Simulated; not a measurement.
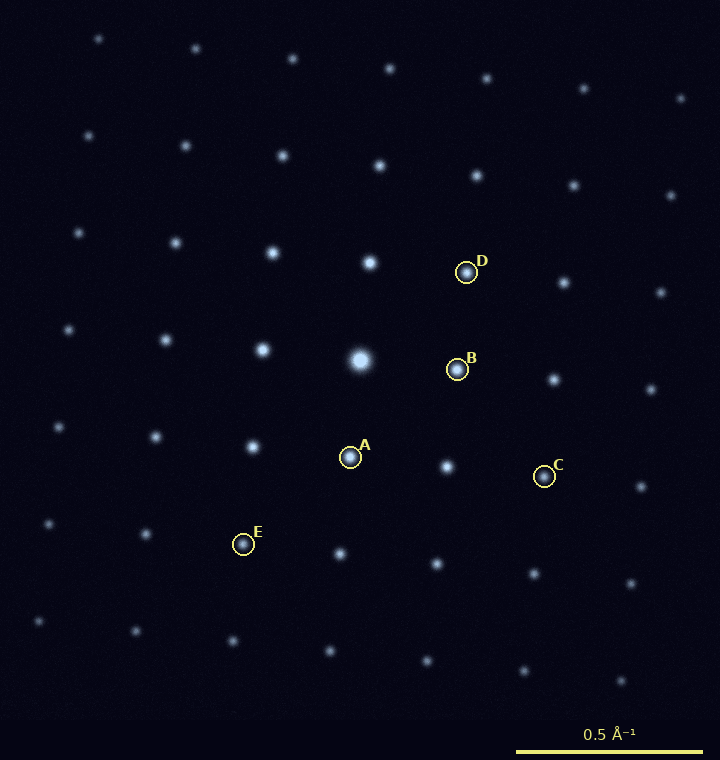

Computed electron diffraction pattern, 200 kV, single scattering only, B = 1 Å². The zone axis points towards the electron source and the pattern is seen from the source side.

Crystal: Cs, space group Fm-3m (No. 225), a = 7.623 Å. Structure: the input geometry of an electronic-structure calculation (not necessarily at equilibrium); the starting structure was generated, so it need not be a known form of this composition.

Spot A is indexed -2 0 0 and spot B 0 -2 0.

**Index the other marked spots.**

C = A + 2B = -2 -4 0 (d = 1.704 Å). D = −A + B = 2 -2 0 (d = 2.695 Å). E = 2A − B = -4 2 0 (d = 1.704 Å).

**Give [uvw].**

The cross product of A and B is parallel to [001]; every spot obeys hu + kv + lw = 0.

The PBE single point behind this needed 1 s on 2 threads (processor not recorded). The program was a development build.
